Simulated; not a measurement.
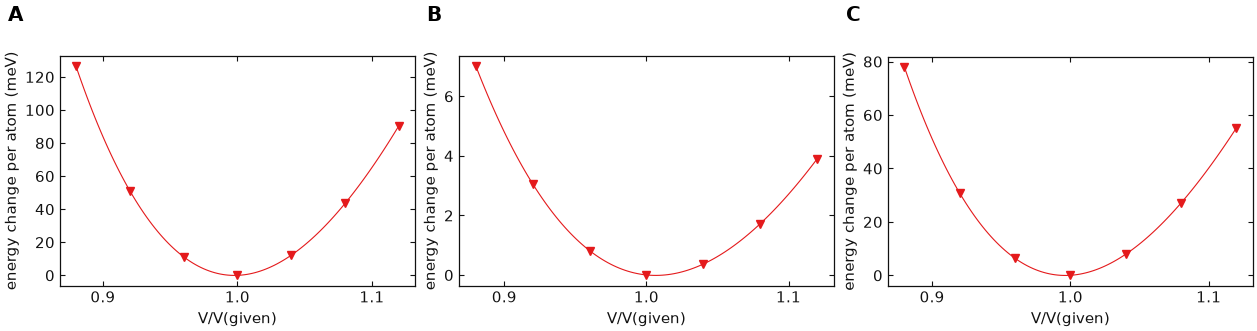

Each panel shows the energy change per atom against V/V(given) for one of these solids: Mo, Fd-3m (No. 227), 23.5 Å³/atom; Rb, Fd-3m (No. 227), 158.8 Å³/atom; Te, P6_3/mmc (No. 194), 32.6 Å³/atom.

Calculation: plane-wave DFT, scalar-relativistic PAW made under PBE with cores redone for the functional, no dispersion; the given relaxed cell is scaled uniformly, energy at zero smearing counts from the unscaled cell, pressure at the given Fermi-Dirac smearing is positive in compression. Level: RPBE, no spin polarisation.

**Match the panels to the solids.**

A is Mo (energy change per atom from 0 meV to 126 meV, V0 23.45 Å³/atom, B0 100 GPa); B is Rb (energy change per atom from 0.00 meV to 7.01 meV, V0 159.9 Å³/atom, B0 0.726 GPa); C is Te (energy change per atom from 0.00 meV to 77.89 meV, V0 32.51 Å³/atom, B0 44.3 GPa).

Cost: 21 timed runs behind this (RPBE equation of state; inputs of 2 atoms) needed 0.58 to 3 s of wall time each (median 2 s), on 2 threads of Arm Neoverse V1 (where recorded). Some hosts were shared, and the program was a development build.
